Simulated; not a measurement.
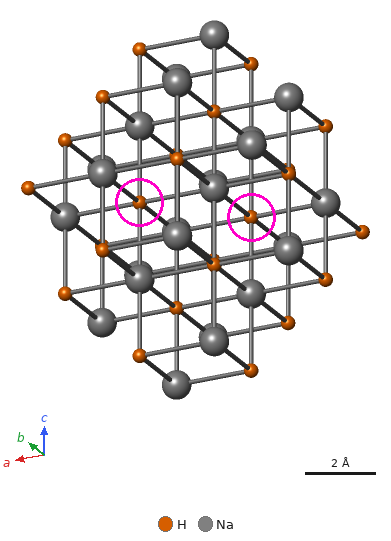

Perfect NaH. The picture is a ball-and-stick view of the atoms within 5.5 Å of one point, seen from a free direction.

Method: DFT, PBEsol, PAW, plane waves. (plane-wave cutoff 420 eV; k-point mesh 1 × 1 × 1; mesh shifted by (0.25, 0.25, 0.25); collinear spin) Fermi-Dirac smearing of 0.01 eV. The axes drawn are those of the host's conventional cell.

Two hydrogen atoms are replaced by antimony, the two sites 3.4 Å apart at the ringed places, in charge state 0. The supercell has 64 sites, and the atoms are relaxed at the host's cell.

Question: Predict the relaxed surroundings of the defect.

Answer: One site: in the host the H atom has 6 Na at 2.40 Å; the Sb atom ends with 1 Sb at 2.59 Å, 6 Na at 2.76 to 2.90 Å. The other site: in the host the H atom has 6 Na at 2.40 Å; the Sb atom ends with 1 Sb at 2.59 Å, 6 Na at 2.77 to 2.89 Å. Of the host's atoms, a sodium atom moves furthest from its site, by 1.01 Å. The Sb atom itself moves about 0.42 Å from where it was put, the exact value depending on how a shift of the host is counted. The Sb atom itself moves about 0.41 Å from where it was put, the exact value depending on how a shift of the host is counted. The cell's net moment is 2.00 μB.

The relaxed defect, seen from the same direction:

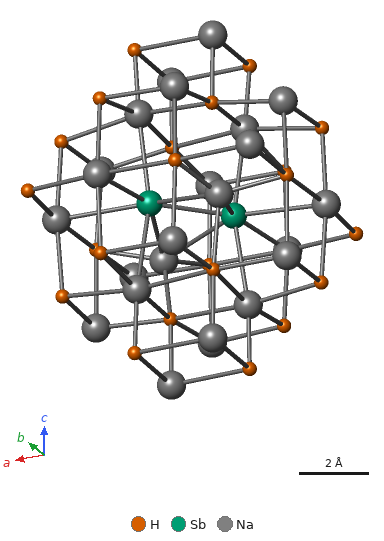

A run of the PBEsol relaxation behind this (64 atoms in its input) took 8.3 s (wall time) on one NVIDIA GB200 GPU, with 8 threads of Arm Neoverse V2. Launch command: `dft run in.yaml --threads 8 --pin off --max-ram 118750MiB --runs-dir r --events-out ev --progress --plain --backend cuda --devices 0, --max-vram 170GiB`. The machine was shared with other jobs. The program was a development build.
